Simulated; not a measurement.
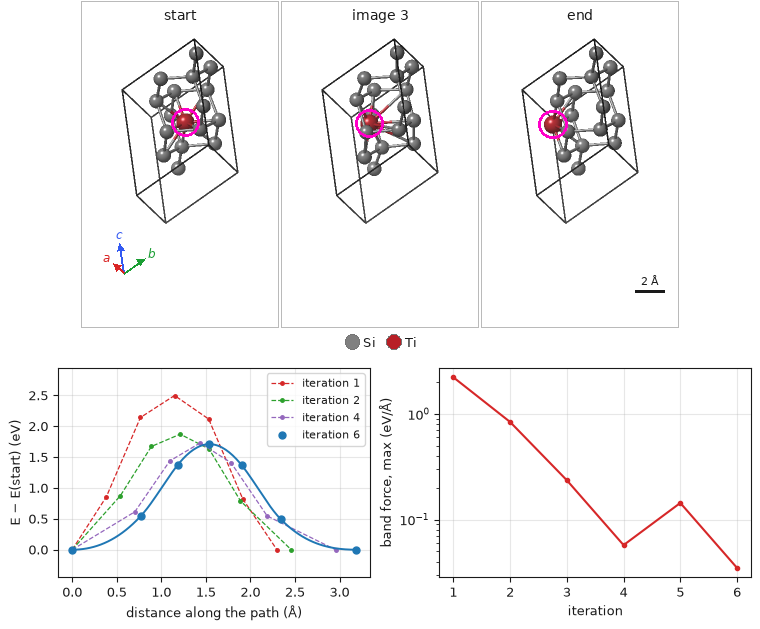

NEB run on Si with an interstitial Ti (17 atoms in the cell). Images are numbered from 0 (start) to 6 (end). The plot follows the band through its iterations. The picture is a ball-and-stick view of the reduced simulation cell (origin moved), seen from a free direction. The moving atom is ringed, with any periodic copies. Lengths and directions refer to the drawn axes. Bonds to atoms that aren't drawn are left out.

Computed with DFT PBE, scalar-relativistic, plane waves, PAW. Set-up: plane-wave cutoff 420 eV; k-point mesh 2 × 2 × 2; Gaussian smearing 0.02 eV; 5 movable images; climbing image; force threshold 0.05 eV/Å; iteration limit 41; starting path by straight interpolation.

How did the profile develop, and is the result final?

The run is converged, with reservations. The band converged in 6 iterations. The largest component of the band force went from 2.2 to 0.035 eV/Å. The climbing image converged on the top of the path. A check of its curvatures didn't confirm a first-order saddle. The first iteration put the highest image at 2.50 eV. The two ends have the same energy, and the highest point, image 3, lies 1.71 eV above the start.

Limits of the set-up: the k-point mesh may be coarse for a cell with partly filled bands; the periodic images lie only 7.7 Å apart, so the values are limited by the cell's size.

PAW datasets: the set soft_1.

Timing: the PBE path search behind this (17 atoms in its input) took 8.8 min of wall time on one thread of Arm Neoverse V1, with a peak memory of 0.96 GiB. Launch command: `dft run input.yaml --threads 1 --pin off --max-ram 3072MiB --backend cpu --events-out ev --progress --plain --runs-dir out`. The host was shared, so the time is rough. The program was a development build.
